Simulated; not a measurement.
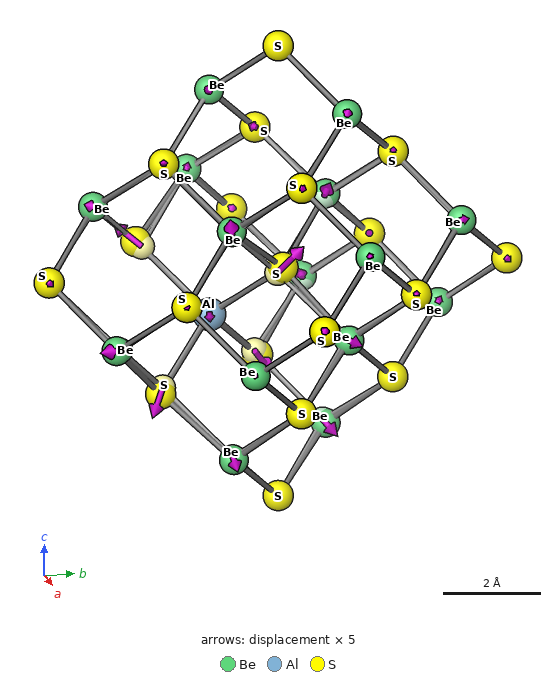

A relaxation of a defect cell of composition Be31AlS32 (cell charge +1). The starting structure is drawn faded, the final one solid; purple arrows show the displacements, 5 times their true length.

Style: ball-and-stick. Shown: the atoms within 5.0 Å of the atom that moves most (axes of the cell of the calculation (origin shifted)), slightly off an axis.

Level of theory: DFT, PBEsol, PAW, plane waves. Set-up: plane-wave cutoff 420 eV; k-point mesh 1 × 1 × 1; mesh shifted by (0.25, 0.25, 0.25); no spin polarisation; atoms relaxed in a fixed cell; force threshold 0.03 eV/Å; at most 80 steps.

Question: Which element moves most?

Answer: Sulfur: up to 0.19 Å, against 0.11 Å for beryllium.

Question: What happened in the run?

Answer: An S atom moves most: 0.19 Å along [2 2 3]. By element the largest moves are S 0.19 Å, Be 0.11 Å, Al 0.05 Å. The cell doesn't change. Some distances before and after: Al–S 2.024 → 2.238 Å, Al–S 2.042 → 2.234 Å, Al–S 2.112 → 2.233 Å, Be–S 2.035 → 2.114 Å. Among the angles between lasting bonds that change: S–Be–S 111.6° → 104.7°, Be–S–Al 112.7° → 106.1°, S–Be–S 110.6° → 104.7°. After 3 accepted moves (4 points after the start) the energy has fallen by 1.486 eV per cell of the calculation. Largest force component: 2.6 eV/Å at the start, 0.0062 eV/Å at the end. The line search rejected the trial step at point 3 of the run, counted from 0.

Limits of the set-up: the cell is charged, on a uniform background, and energies carry no finite-size correction.

A run of the PBEsol relaxation behind this (64 atoms in its input) took 3.2 s of wall time on one NVIDIA GB200 GPU, with 8 threads of Arm Neoverse V2. Launch command: `dft run in.yaml --threads 8 --pin off --max-ram 118750MiB --runs-dir r --events-out ev --progress --plain --backend cuda --devices 0, --max-vram 170GiB`. The host was shared, so the time is rough. The program was a development build.
